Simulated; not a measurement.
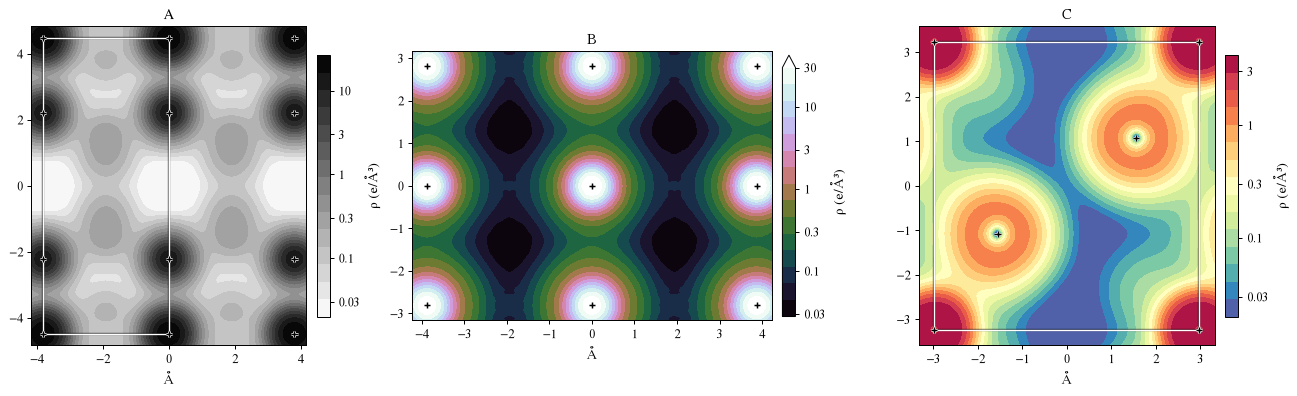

The valence pseudo-density of 3 systems, each on a plane through atoms (crosses mark nuclei in the plane).

Level of theory: DFT, PBE, plane waves, PAW.

System 1: ZrS2, the (110) plane of the conventional cell. Space group P-3m1; started from the 1T (CdI2) bulk prototype, which need not be the ambient phase; changed on purpose from its base cell (hydrostatic strain +1.5%).

```yaml
crystal:
  lattice:
    - [3.72952, 0.00000, 0.00000]
    - [-1.86476, 3.22985, 0.00000]
    - [0.00000, 0.00000, 5.94471]
  atoms:
    - { symbol: Zr, position: [0.00000, 0.00000, 0.00000] }
    - { symbol: S, position: [0.33333, 0.66667, 0.23883] }
    - { symbol: S, position: [0.66667, 0.33333, 0.76117] }
```

System 2: GeSe, the (010) plane of the conventional cell. Space group Immm; started from the rocksalt prototype, which need not be the ambient phase; changed on purpose from its base cell (shear xy strain +5.1%).

```yaml
crystal:
  lattice:
    - [2.73963, -2.73963, 0.00000]
    - [2.88215, 2.88215, 0.00000]
    - [0.00000, 0.00000, 5.62178]
  atoms:
    - { symbol: Ge, position: [0.00000, 0.00000, 0.00000] }
    - { symbol: Ge, position: [0.50000, 0.50000, 0.50000] }
    - { symbol: Se, position: [0.50000, 0.50000, 0.00000] }
    - { symbol: Se, position: [0.00000, 0.00000, 0.50000] }
```

System 3: CdF2, the (100) plane of the conventional cell. Space group R-3m; started from the fluorite prototype, which need not be the ambient phase; changed on purpose from its base cell (shear 111 strain -4.0%); computed pressure about 11 GPa in this cell.

```xyz
9
Lattice="2.6942 0.0000 -2.6942 -2.6942 2.6942 0.0000 5.1739 5.1739 5.1739" Properties=species:S:1:pos:R:3 pbc="T T T"
Cd    0.0000    0.0000    0.0000
Cd    2.6227    2.6227   -0.0715
Cd    2.5512    5.2454    2.5512
F     1.3056    1.3056    1.3056
F     3.9283    3.9282    1.2341
F     3.8568    6.5510    3.8568
F     1.3171    1.3171   -1.3771
F     1.2456    3.9398    1.2457
F     3.8683    3.8683    3.8683
```

Which map belongs to which system?

Panel A is system 3, CdF2: the plane holds Cd and F. Cd–F (2.26 Å): the density is about 0.38 e/Å³ at the midpoint. Panel B is system 2, GeSe: the plane holds Ge and Se. Ge–Se (2.81 Å): the density is about 0.28 e/Å³ at the midpoint. Panel C is system 1, ZrS2: the plane holds Zr and S. Zr–S (2.58 Å): ρ at the midpoint is about 0.43 e/Å³.

Run times: 3 timed runs behind this (PBE single point; inputs of 2 to 3 atoms) took 1.8 to 4.8 s of wall time each, on 2 to 4 threads of Intel Xeon Platinum 8488C (Sapphire Rapids), where recorded. Launch command of the longest: `dft run input.yaml --threads 4 --pin off --max-ram 3686MiB --backend cpu --events-out ev --progress --plain --runs-dir out`. Some hosts were shared, and the program was a development build.
